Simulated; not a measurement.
# Geometry relaxation, with input and output: Mg2O

The run: geometry relaxation of Mg2O (P4₂/mnm, 6 atoms in the cell). Method and program: DFT PBE, scalar-relativistic, plane waves, PAW, no spin polarisation.

The structure was made by a generator; it need not be a known phase. It belongs to a series of runs on one base structure; here: random cell with space group P4_2nm (No. 102). Figures and captions count atoms from 1; the log counts them from 0 in places.

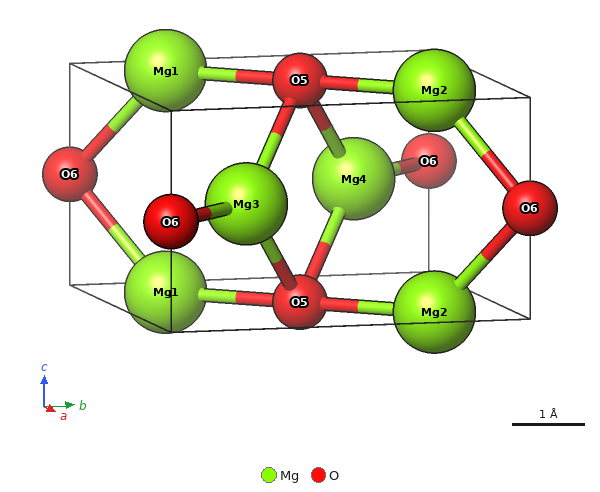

Fig. 1: The starting structure (ball-and-stick view of the cell of the calculation, seen slightly off an axis; atoms are numbered from 1 in the order of the input). Near neighbours in the crystal (not all of them lie inside the picture): Mg has 3 O at 2.16 to 2.20 Å; O has 6 Mg at 2.16 to 2.20 Å.

### Key numbers

- outcome: converged
- space group (tolerance 0.01 Å): P4₂/mnm (136)
- electrons treated: 52
- free energy: −8833.3077 eV
- Fermi energy: 8.339 eV
- gap on the k-point mesh: none (metallic)
- pressure: −0.01 GPa
- final volume: 85.99 Å³
- largest force (length of the vector) at the end: 0.011 eV/Å
- final cell: a = 5.240 Å, b = 5.240 Å, c = 3.131 Å, α = 90.00°, β = 90.00°, γ = 90.00°
- hardware: 1 thread of Intel Xeon @ 2.90GHz (Ice Lake), 192 GiB of memory available, shared host
- wall time: 43 s
- peak memory: 0.55 GiB

### Input file
```yaml
crystal:
  lattice:
    - [5.2325854615, 0.0, 0.0]
    - [0.0, 5.2325854615, 0.0]
    - [0.0, 0.0, 3.1367742449]
  atoms:
    - { symbol: Mg, position: [0.207985923, 0.207985923, 0.0] }
    - { symbol: Mg, position: [0.792014077, 0.792014077, 0.0] }
    - { symbol: Mg, position: [0.707985923, 0.292014077, 0.5] }
    - { symbol: Mg, position: [0.292014077, 0.707985923, 0.5] }
    - { symbol: O, position: [0.5, 0.5, 0.0] }
    - { symbol: O, position: [0.0, 0.0, 0.5] }
basis:
  ecutwfc: 420
kpoints:
  mp_grid: { grid: [8, 8, 12] }
hamiltonian:
  xc: pbe
scf:
  occupations: { method: gaussian, width: 0.1 }
output:
  forces: true
  stress: true
  eigenvalues: true
relax:
  adjacent_minimum: "off"
  f_tol: 0.01
  max_steps: 80
  cell: { stress_tol: 0.05 }
```

Command:
```bash
dft run input.yaml --threads 1 --pin off --max-ram 2560MiB --backend cpu --events-out ev --progress --plain --runs-dir out
```

### What the program printed
```
Engine: dft, x86_64-unknown-linux-gnu
Pseudopotentials: kind: paw
Pseudopotential: Mg, paw, valence charge 10, recommended cutoff 420 eV (normal), Mg.paw
Pseudopotential: O, paw, valence charge 6, recommended cutoff 420 eV (normal), O.paw
Functional definition: PBE
  parameter kappa = 0.804
  parameter beta = 0.06672455060314922
  exchange = pbe_x(kappa = kappa, mu = beta*pi^2/3)
  correlation = pbe_c(beta = beta)
Crystal: 6 atoms, lattice volume = 85.885 Å³
Basis set: ecut = 420 eV, 1691 PW (Γ), exchange–correlation on 72×72×48 points (8 copies of the dense FFT grid, shifted against one another)
Bands: 32, of which v1, the nominal top of the filled ones, is band 26 counted from 1 (25 counted from 0)
Symmetry: 16 space group operations
Space group: P42/mnm (ITA 136), of the structure as read, at distance tolerance 4.4e-5 Å
k-points: 105 of 768
Non-local potential: Mg, projectors of the file, l = 0: 3, l = 1: 2, l = 2: 1
Non-local potential: O, projectors of the file, l = 0: 2, l = 1: 2, l = 2: 1
PAW form: soft (Blöchl's): semilocal exchange-correlation on the pseudo side does not see the compensation charge
PAW one-centre angular grid: Mg, 110 points (default); XC on 64 Gauss nodes
PAW one-centre angular grid: O, 110 points (default); XC on 64 Gauss nodes
Initial density: superposition of atomic densities (neutral atoms: chi_scale 0, normalization atom), corrected by the library's trained network
Initial wavefunctions: pseudopotential atomic-orbital guess
Functional: x = pbe(κ = 0.804, μ = 0.2195149727645171), c = pbe(β = 0.06672455060314922)
SCF iter   1: F=—  HF=-8833.308843 eV  |F-HF|=—  |Δ(HF+E_count)|=         —  Δρ=3.70e-3  dr2=1.11e-2  ethr=1.77e-3  ⟨swp⟩=6.0  Hψ=14829  notcnv=0
preconditioner: auto → Kerker (q_TF=auto, 2.509 Å⁻¹)  [metal: Δε(μ)=0.032 eV  Ē_g=8.170 eV  σ=0.100 eV  W_gap=0.17  n_scr=22 (ndim 8)  ℏωp=16.0 eV  f_vac=0.000  D(μ)=0.84/eV (n_scr^D=4)]
SCF iter   2: F=—  HF=-8833.307621 eV  |F-HF|=—  |Δ(HF+E_count)|=   1.22e-3  Δρ=1.92e-3  dr2=3.01e-3  ethr=2.14e-5  ⟨swp⟩=1.6  Hψ=4783  notcnv=0
SCF iter   3: F=—  HF=-8833.307550 eV  |F-HF|=—  |Δ(HF+E_count)|=   7.11e-5  Δρ=9.02e-4  dr2=1.19e-3  ethr=5.79e-6  ⟨swp⟩=1.0  Hψ=3196  notcnv=0
SCF iter   4: F=—  HF=-8833.307338 eV  |F-HF|=—  |Δ(HF+E_count)|=   2.12e-4  Δρ=2.53e-4  dr2=5.40e-5  ethr=2.29e-6  ⟨swp⟩=2.0  Hψ=3595  notcnv=0
SCF iter   5: F=—  HF=-8833.307190 eV  |F-HF|=—  |Δ(HF+E_count)|=   1.49e-4  Δρ=6.40e-5  dr2=3.19e-6  ethr=1.04e-7  ⟨swp⟩=2.0  Hψ=3867  notcnv=0
SCF iter   6: F=—  HF=-8833.307190 eV  |F-HF|=—  |Δ(HF+E_count)|=   1.71e-7  Δρ=2.01e-5  dr2=4.46e-7  ethr=6.13e-9  ⟨swp⟩=2.9  Hψ=6060  notcnv=0
SCF iter   7: F=-8833.307189 eV  HF=-8833.307189 eV  |F-HF|=6.78e-8  |Δ(HF+E_count)|=   1.03e-7  Δρ=1.05e-5  dr2=8.69e-8  ethr=1.92e-10  ⟨swp⟩=7.3  Hψ=14552  notcnv=0
SCF 1 converged in 7 iterations: F = -8833.307189 eV  dr2 = 8.69e-8
  greatest PAW one-centre occupation: 1.000 electrons in one spin orbital (limit 2), on the Mg atom at site 3 (counted from 0), in its partial waves of l = 0
relax step   1: F+E_penalty+E_count = -8833.30718937 eV  Δ(F+E_penalty+E_count) = +0.000e0 eV  max|allowed force component| = 1.856e-2 eV/Å  Δτ_max = 0.0000 Å  P = +0.068 GPa  Ω = 85.885 Å³  (7 SCF iters, dr2 threshold 1.00e-7 eV, accepted)
Crystal: 6 atoms, lattice volume = 85.931 Å³
Initial density: handed on by an earlier stage of this run
Initial wavefunctions: those handed on with the density
iter 1 solved again at ethr=5.75e-9 eV; its pass at ethr=3.10e-3 eV (dr2=2.99e-6 eV) is discarded
SCF iter   1: F=—  HF=-8833.307429 eV  |F-HF|=—  |Δ(HF+E_count)|=         —  Δρ=9.93e-5  dr2=4.26e-6  ethr=5.75e-9  ⟨swp⟩=3.0  Hψ=17562  notcnv=0
preconditioner: auto → Kerker (q_TF=auto, 2.509 Å⁻¹)  [metal: Δε(μ)=0.034 eV  Ē_g=8.206 eV  σ=0.100 eV  W_gap=0.18  n_scr=22 (ndim 8)  ℏωp=16.0 eV  f_vac=0.000  D(μ)=0.80/eV (n_scr^D=4)]
SCF iter   2: F=—  HF=-8833.307288 eV  |F-HF|=—  |Δ(HF+E_count)|=   1.41e-4  Δρ=5.61e-5  dr2=1.77e-6  ethr=5.75e-9  ⟨swp⟩=2.2  Hψ=5346  notcnv=0
SCF iter   3: F=—  HF=-8833.307288 eV  |F-HF|=—  |Δ(HF+E_count)|=   4.11e-7  Δρ=1.27e-5  dr2=1.34e-7  ethr=3.41e-9  ⟨swp⟩=2.1  Hψ=4961  notcnv=0
SCF iter   4: F=-8833.307288 eV  HF=-8833.307288 eV  |F-HF|=2.42e-8  |Δ(HF+E_count)|=   2.77e-8  Δρ=6.45e-6  dr2=4.36e-8  ethr=1.34e-10  ⟨swp⟩=4.0  Hψ=10937  notcnv=0
SCF 2 converged in 4 iterations: F = -8833.307288 eV  dr2 = 4.36e-8
relax step   2: F+E_penalty+E_count = -8833.30728775 eV  Δ(F+E_penalty+E_count) = -9.838e-5 eV  max|allowed force component| = 1.879e-2 eV/Å  Δτ_max = 0.0006 Å  P = +0.022 GPa  Ω = 85.931 Å³  energy of the carried Pulay correction = -8.017e-5 eV  (4 SCF iters, dr2 threshold 6.98e-8 eV, accepted)
Crystal: 6 atoms, lattice volume = 85.994 Å³
iter 1 solved again at ethr=1.99e-7 eV; its pass at ethr=3.10e-3 eV (dr2=1.03e-4 eV) is discarded
SCF iter   1: F=—  HF=-8833.307713 eV  |F-HF|=—  |Δ(HF+E_count)|=         —  Δρ=4.93e-4  dr2=1.12e-4  ethr=1.99e-7  ⟨swp⟩=2.9  Hψ=15409  notcnv=0
preconditioner: auto → Kerker (q_TF=auto, 2.509 Å⁻¹)  [metal: Δε(μ)=0.036 eV  Ē_g=8.205 eV  σ=0.100 eV  W_gap=0.20  n_scr=22 (ndim 8)  ℏωp=16.0 eV  f_vac=0.000  D(μ)=0.79/eV (n_scr^D=4)]
SCF iter   2: F=—  HF=-8833.307699 eV  |F-HF|=—  |Δ(HF+E_count)|=   1.33e-5  Δρ=2.82e-4  dr2=4.22e-5  ethr=1.99e-7  ⟨swp⟩=1.0  Hψ=3382  notcnv=0
SCF iter   3: F=—  HF=-8833.307552 eV  |F-HF|=—  |Δ(HF+E_count)|=   1.47e-4  Δρ=4.98e-5  dr2=2.28e-6  ethr=8.11e-8  ⟨swp⟩=2.0  Hψ=5622  notcnv=0
SCF iter   4: F=—  HF=-8833.307548 eV  |F-HF|=—  |Δ(HF+E_count)|=   4.05e-6  Δρ=2.53e-5  dr2=4.90e-7  ethr=4.39e-9  ⟨swp⟩=2.0  Hψ=4278  notcnv=0
SCF iter   5: F=—  HF=-8833.307548 eV  |F-HF|=—  |Δ(HF+E_count)|=   3.32e-8  Δρ=5.46e-6  dr2=4.82e-8  ethr=9.43e-10  ⟨swp⟩=2.0  Hψ=4026  notcnv=0
SCF iter   6: F=-8833.307548 eV  HF=-8833.307548 eV  |F-HF|=1.33e-9  |Δ(HF+E_count)|=   6.82e-9  Δρ=1.55e-6  dr2=3.05e-9  ethr=4.24e-11  ⟨swp⟩=4.0  Hψ=11581  notcnv=0
SCF 3 converged in 6 iterations: F = -8833.307548 eV  dr2 = 3.05e-9
relax step   3: F+E_penalty+E_count = -8833.30754805 eV  Δ(F+E_penalty+E_count) = -2.603e-4 eV  max|allowed force component| = 7.906e-3 eV/Å  Δτ_max = 0.0045 Å  P = -0.017 GPa  Ω = 85.994 Å³  energy of the carried Pulay correction = -1.876e-4 eV  (6 SCF iters, dr2 threshold 2.21e-8 eV, accepted)
Initial wavefunctions: pseudopotential atomic-orbital guess (no wavefunctions were taken with the density)
iter 1 solved again at ethr=7.22e-9 eV; its pass at ethr=3.10e-3 eV (dr2=3.75e-6 eV) is discarded
SCF iter   1: F=—  HF=-8833.307875 eV  |F-HF|=—  |Δ(HF+E_count)|=         —  Δρ=5.20e-5  dr2=6.88e-8  ethr=7.22e-9  ⟨swp⟩=3.1  Hψ=24308  notcnv=0
preconditioner: auto → Kerker (q_TF=auto, 2.509 Å⁻¹)  [metal: Δε(μ)=0.036 eV  Ē_g=8.204 eV  σ=0.100 eV  W_gap=0.19  n_scr=22 (ndim 8)  ℏωp=16.0 eV  f_vac=0.000  D(μ)=0.79/eV (n_scr^D=4)]
SCF iter   2: F=—  HF=-8833.307745 eV  |F-HF|=—  |Δ(HF+E_count)|=   1.31e-4  Δρ=2.66e-5  dr2=1.99e-8  ethr=1.32e-10  ⟨swp⟩=2.0  Hψ=6104  notcnv=0
SCF iter   3: F=—  HF=-8833.307748 eV  |F-HF|=—  |Δ(HF+E_count)|=   2.95e-6  Δρ=2.15e-6  dr2=2.20e-9  ethr=3.83e-11  ⟨swp⟩=2.0  Hψ=4413  notcnv=0
SCF iter   4: F=—  HF=-8833.307748 eV  |F-HF|=—  |Δ(HF+E_count)|=   6.61e-9  Δρ=6.33e-7  dr2=3.38e-10  ethr=4.22e-12  ⟨swp⟩=3.0  Hψ=6001  notcnv=0
SCF iter   5: F=—  HF=-8833.307748 eV  |F-HF|=—  |Δ(HF+E_count)|=  4.75e-10  Δρ=3.23e-7  dr2=1.26e-10  ethr=1.00e-12  ⟨swp⟩=4.3  Hψ=11951  notcnv=0
SCF iter   6: F=-8833.307748 eV  HF=-8833.307748 eV  |F-HF|=7.28e-12  |Δ(HF+E_count)|=  4.18e-11  Δρ=1.33e-7  dr2=1.34e-11  ethr=1.00e-12  ⟨swp⟩=4.0  Hψ=10309  notcnv=0
SCF 4 converged in 6 iterations: F = -8833.307748 eV  dr2 = 1.34e-11
relax step   4: F+E_penalty+E_count = -8833.30774757 eV  Δ(F+E_penalty+E_count) = -1.995e-4 eV  max|allowed force component| = 7.928e-3 eV/Å  Δτ_max = 0.0000 Å  P = -0.013 GPa  Ω = 85.994 Å³  stress off target by 2.36e-2 GPa  SCF on the basis re-selected at this cell (its energy is not comparable with the rows above)  (6 SCF iters)
```

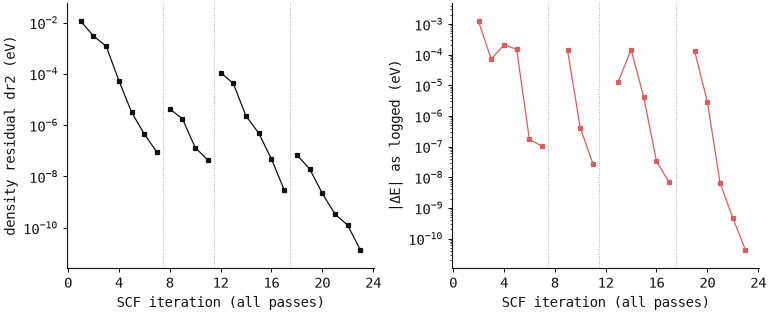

Fig. 2: Convergence of the self-consistent field: density residual dr2 and size of the energy change against the SCF iteration. The dotted lines part the SCF passes of the relaxation: geometry steps, rejected trials and re-solves on a re-selected basis. The passes take 7, 4, 6 and 6 iterations.

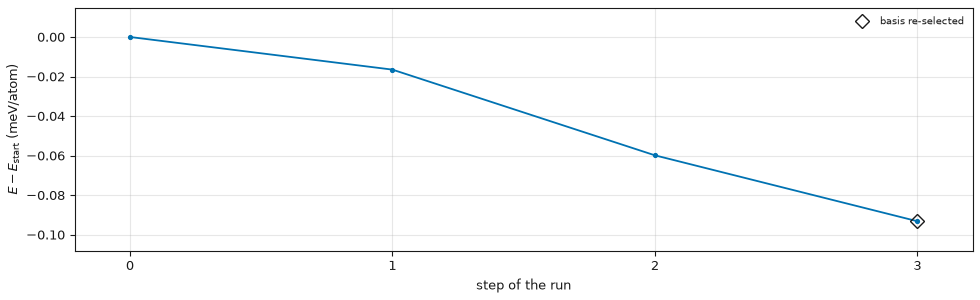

Fig. 3: Progress of the relaxation, step by step (the first geometry is step 0 here and step 1 in the log). After 2 geometry steps the energy has fallen by 0.1 meV per atom. Largest force component: 0.019 eV/Å at the start, 0.0079 eV/Å at the end. The pressure goes from 0.07 to −0.01 GPa. The largest moves relative to the cell, 0.005 Å, are those of Mg1, Mg2, Mg3 and Mg4. O stays in place. Cell: a = b 5.233 → 5.240 Å (+0.2 %), c 3.137 → 3.131 Å (−0.2 %). Volume +0.1 %. Among the contacts that change: Mg1–O5 2.161 → 2.169 Å. The space group stays P4_2/mnm (No. 136). A last SCF at the same geometry on a re-selected plane-wave basis shifts the energy by next to nothing (0.0 meV per atom). (Atoms are counted from 1 in the order of the input.)

```
basis re-selected at this cell: Δ(F+E_penalty+E_count) = -1.995e-4 eV, ΔP = +0.004 GPa vs the last step (what re-selecting the basis moved, of the pressure what is left beyond the Pulay correction that the steps carried, after the strain that the cell walked since its last selection, with what the two solves' SCF thresholds leave and, on support functions, any second-order correction that the steps lacked; it is no measure of the basis error at this ecutwfc). This SCF's stress stands 2.36e-2 GPa from its target on what of the cell is left free (relax.cell.stress_tol is 5.00e-2 GPa) and its largest allowed force component is 7.93e-3 eV/Å (relax.f_tol is 1.00e-2 eV/Å): within both
SCF converged after 6 iterations
Free energy (F): -8833.307748 eV
Harris-Foulkes:  -8833.307748 eV  (|F-HF|=7.28e-12)
Internal energy: -8833.303812 eV  (E = F + TS)
E sigma→0 (E₀):  -8833.305780 eV
Entropy (-TS):   -0.003936 eV (-0.656 meV/atom)
Fermi energy:    8.339253 eV
--- Per-component energies (eV) ---
  E_band       = -1367.101951
  E_kinetic    = 656.902457
  E_local      = -6840.402146  (includes V_loc(G=0)·N_el)
  E_nonlocal   = 476.603659
  E_hartree    = 2431.701818
  E_xc         = -265.972427
  E_vxc        = -341.219812  (∫ρ·V_xc dr)
  E_paw        = -1484.921191  (= ΣΔE_a)
  E_vpaw       = -182.394439  (= ΣTr[D̂ρ^β])
  E_aug_tail   = 0.004740  (compensation charges beyond the density's cutoff)
  E_ewald      = -3807.220721
  E_smearing   = -0.003936  (= −TS)
  E_closure    = -0.000000  (closes the sum)
  Σ components = -8833.307748   (vs F -8833.307748, Δ=0.00e0)
--- Forces (eV/Å), atoms counted from 1 ---
  atom   1  Mg    -0.00792803    -0.00792803     0.00000000
  atom   2  Mg     0.00792803     0.00792803    -0.00000000
  atom   3  Mg    -0.00792803     0.00792803     0.00000000
  atom   4  Mg     0.00792803    -0.00792803    -0.00000000
  atom   5  O      0.00000000     0.00000000     0.00000000
  atom   6  O      0.00000000     0.00000000     0.00000000
  max |Σ_I F_I| component: 2.78e-17 eV/Å
--- Stress (GPa, compression-positive) ---
       -0.023642      -0.000000      -0.000000
       -0.000000      -0.023642      -0.000000
       -0.000000      -0.000000       0.007864
  P = ⅓ Tr σ = -0.0131 GPa (-0.131 kbar)
--- Band table (eV; the first three rows and the last of 105) ---
  k-point 0: bands = ["-68.0455", "-68.0413", "-68.0413", "-68.0390", "-34.8165", "-34.8164", "-34.8104", "-34.8059", "-34.8059", "-34.7989", "-34.7989", "-34.7913", "-34.7796", "-34.7703", "-34.7688", "-34.7688", "-11.4797", "-11.2226", "1.6816", "1.6816", "2.8930", "2.8930", "3.5449", "3.8328", "3.8946", "6.1255", "10.5636", "10.9011", "10.9011", "13.5092", "14.2282", "14.2282"]
  k-point 1: bands = ["-68.0453", "-68.0412", "-68.0412", "-68.0390", "-34.8160", "-34.8157", "-34.8110", "-34.8054", "-34.8054", "-34.8003", "-34.8003", "-34.7932", "-34.7800", "-34.7708", "-34.7691", "-34.7691", "-11.4555", "-11.2072", "1.7361", "1.7361", "2.9107", "2.9107", "3.1776", "3.6265", "4.2313", "6.2227", "10.7227", "10.8773", "10.8773", "13.6853", "14.2188", "14.2188"]
  k-point 2: bands = ["-68.0447", "-68.0410", "-68.0410", "-68.0391", "-34.8170", "-34.8135", "-34.8104", "-34.8051", "-34.8051", "-34.8030", "-34.8030", "-34.7985", "-34.7815", "-34.7724", "-34.7700", "-34.7700", "-11.3879", "-11.1652", "1.8924", "1.8924", "2.6417", "2.9568", "2.9568", "3.1142", "4.7251", "6.5145", "10.8045", "10.8045", "11.0311", "14.1552", "14.1552", "14.1947"]
  k-point 104: bands = ["-68.0409", "-68.0409", "-68.0400", "-68.0400", "-34.8321", "-34.8321", "-34.8295", "-34.8295", "-34.7939", "-34.7939", "-34.7889", "-34.7889", "-34.7817", "-34.7817", "-34.7751", "-34.7751", "-11.0341", "-11.0341", "1.4725", "1.4725", "2.6532", "2.6532", "2.7059", "2.7059", "8.4813", "8.4813", "9.3591", "9.3591", "10.9101", "10.9101", "13.0573", "13.0573"]
--- Relaxed structure (3 steps of the walk, 3 accepted, 1 SCFs on fresh bases) ---
  F+E_penalty+E_count = -8833.30774757 eV   max|allowed force component| = 7.928e-3 eV/Å   (the final SCF, on the basis selected at the relaxed cell)
  cell:  # Å, volume = 85.9936 Å³
    - [5.240435624911799, 1.830861809464585e-33, 1.3704696585465898e-33]
    - [1.859413260684306e-33, 5.240435624911799, -1.7130870731832373e-34]
    - [8.215544609783608e-34, -1.026943076222951e-34, 3.1313493098758918]
  atoms:
    - { symbol: Mg, position: [0.20729160685477538, 0.20729160685477538, -2.0098889950912594e-34] }
    - { symbol: Mg, position: [0.7927083931452246, 0.7927083931452246, 1.6740164326300182e-34] }
    - { symbol: Mg, position: [0.7072916068547755, 0.2927083931452247, 0.5000000000000001] }
    - { symbol: Mg, position: [0.2927083931452247, 0.7072916068547755, 0.5000000000000001] }
    - { symbol: O, position: [0.5000000000000001, 0.5000000000000001, -3.382209722255492e-35] }
    - { symbol: O, position: [2.7626933325479536e-20, -2.762693332547946e-20, 0.5000000000000001] }
```

### Trajectory as extended XYZ (Å, eV, eV/Å), 4 frames, from step=1 to step=4
```
6
Lattice="5.2326 0.0000 0.0000 0.0000 5.2326 0.0000 0.0000 0.0000 3.1368" Properties=species:S:1:pos:R:3:forces:R:3 step=1 energy=-8833.30719 pressure_GPa=0.07
Mg    1.0883    1.0883    0.0000   -0.0186  -0.0186   0.0000
Mg    4.1443    4.1443    0.0000    0.0186   0.0186   0.0000
Mg    3.7046    1.5280    1.5684   -0.0186   0.0186   0.0000
Mg    1.5280    3.7046    1.5684    0.0186  -0.0186   0.0000
O     2.6163    2.6163    0.0000    0.0000   0.0000   0.0000
O     0.0000    0.0000    1.5684    0.0000   0.0000   0.0000
6
Lattice="5.2359 0.0000 0.0000 0.0000 5.2359 0.0000 0.0000 0.0000 3.1345" Properties=species:S:1:pos:R:3:forces:R:3 step=2 energy=-8833.30729 pressure_GPa=0.02
Mg    1.0886    1.0886    0.0000   -0.0188  -0.0188   0.0000
Mg    4.1473    4.1473    0.0000    0.0188   0.0188   0.0000
Mg    3.7065    1.5294    1.5673   -0.0188   0.0188   0.0000
Mg    1.5294    3.7065    1.5673    0.0188  -0.0188   0.0000
O     2.6179    2.6179    0.0000    0.0000   0.0000   0.0000
O     0.0000    0.0000    1.5673    0.0000   0.0000   0.0000
6
Lattice="5.2404 0.0000 0.0000 0.0000 5.2404 0.0000 0.0000 0.0000 3.1313" Properties=species:S:1:pos:R:3:forces:R:3 step=3 energy=-8833.30755 pressure_GPa=-0.02
Mg    1.0863    1.0863    0.0000   -0.0079  -0.0079   0.0000
Mg    4.1541    4.1541    0.0000    0.0079   0.0079   0.0000
Mg    3.7065    1.5339    1.5657   -0.0079   0.0079   0.0000
Mg    1.5339    3.7065    1.5657    0.0079  -0.0079   0.0000
O     2.6202    2.6202    0.0000    0.0000   0.0000   0.0000
O     0.0000    0.0000    1.5657    0.0000   0.0000   0.0000
6
Lattice="5.2404 0.0000 0.0000 0.0000 5.2404 0.0000 0.0000 0.0000 3.1313" Properties=species:S:1:pos:R:3:forces:R:3 step=4 energy=-8833.30775 pressure_GPa=-0.01
Mg    1.0863    1.0863    0.0000   -0.0079  -0.0079   0.0000
Mg    4.1541    4.1541    0.0000    0.0079   0.0079   0.0000
Mg    3.7065    1.5339    1.5657   -0.0079   0.0079   0.0000
Mg    1.5339    3.7065    1.5657    0.0079  -0.0079   0.0000
O     2.6202    2.6202    0.0000    0.0000   0.0000   0.0000
O     0.0000    0.0000    1.5657    0.0000   0.0000   0.0000
```

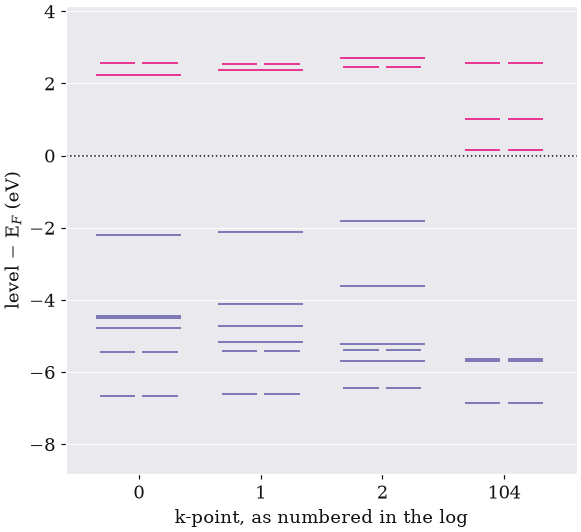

Fig. 4: Kohn–Sham levels near the Fermi level (dotted) at the few k-points that the log prints; levels within 0.02 eV of each other stand side by side. The system is metallic on the full mesh.
